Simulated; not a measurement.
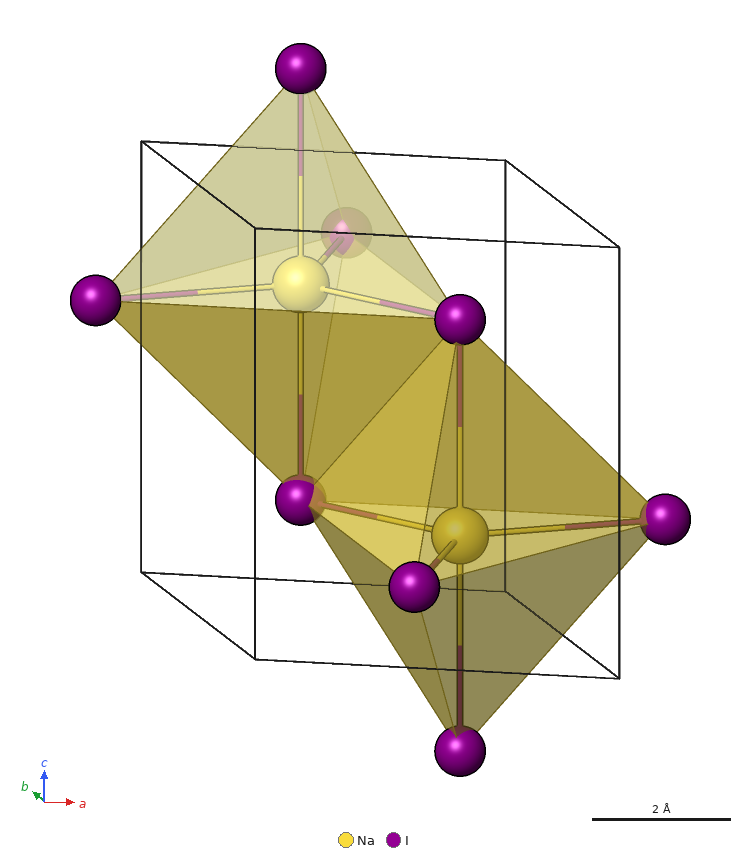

The figure gives a polyhedral picture of the atoms, viewed slightly off an axis. The lines enclose the conventional unit cell; boundary atoms appear with their images. Some atoms of the next cells are drawn as well.

NaI, space group P6_3/mmc (No. 194), a = 5.417 Å, b = 5.417 Å, c = 6.459 Å, α = 90.00°, β = 90.00°, γ = 120.00°. Source of the structure: a structure type filled with these elements by a generator (whether the compound takes this form wasn't checked). Earlier steps of the study may have refined or changed the cell and positions. It was run through an electronic-structure code as a DFT input.

This one geometry was computed with an electronic-structure code (DFT, plane waves, PAW) at four levels of theory: LDA, PBE, PBE with spin-orbit coupling and r2SCAN. It was relaxed beforehand with r2SCAN.

Q: Which level gives the highest pressure at this volume, and what does that say about its equilibrium volume?

A: Highest: PBE (0.4 GPa), PBE with spin-orbit coupling (0.4 GPa) and r2SCAN (0.0 GPa), which points to the largest equilibrium volume. Lowest, with the smallest volume: LDA (-1.1 GPa). Levels within 0.5 GPa of each other can't be told apart.

Q: How does the band gap change with the level of theory?

A: LDA: a gap of 3.25 eV, direct; PBE with spin-orbit coupling: a gap of 3.34 eV, direct; PBE: a gap of 3.56 eV, direct; r2SCAN: a gap of 4.19 eV, direct.

Q: Collect the results in a table.

A:
| level | cutoff (eV) | k-mesh of the run's cell | gap (eV) | pressure (GPa) |
| --- | --- | --- | --- | --- |
| LDA | 420 | 6×6×4 | 3.25 | -1.1 |
| PBE | 420 | 6×6×4 | 3.56 | 0.4 |
| PBE with spin-orbit coupling | 420 | 6×6×4 | 3.34 | 0.4 |
| r2SCAN | 500 | 6×6×4 | 4.19 | 0.0 |

Gaps are taken on the k-mesh, the band path or extra points of each run.

Cost: 4 timed runs behind this (inputs of 4 atoms) took 9.9 to 76 s of wall time each, on 2 threads of Arm Neoverse N1. Among them: LDA single point, 9.9 s; r2SCAN single point, 25 s; PBE band structure, 25 s. Launch command: `dft run input.yaml --threads 2 --pin off --max-ram 2211MiB --backend cpu --events-out ev --progress --plain --runs-dir out`. This isn't a like-for-like benchmark. The hosts were shared, so the times are rough. The program was a development build.
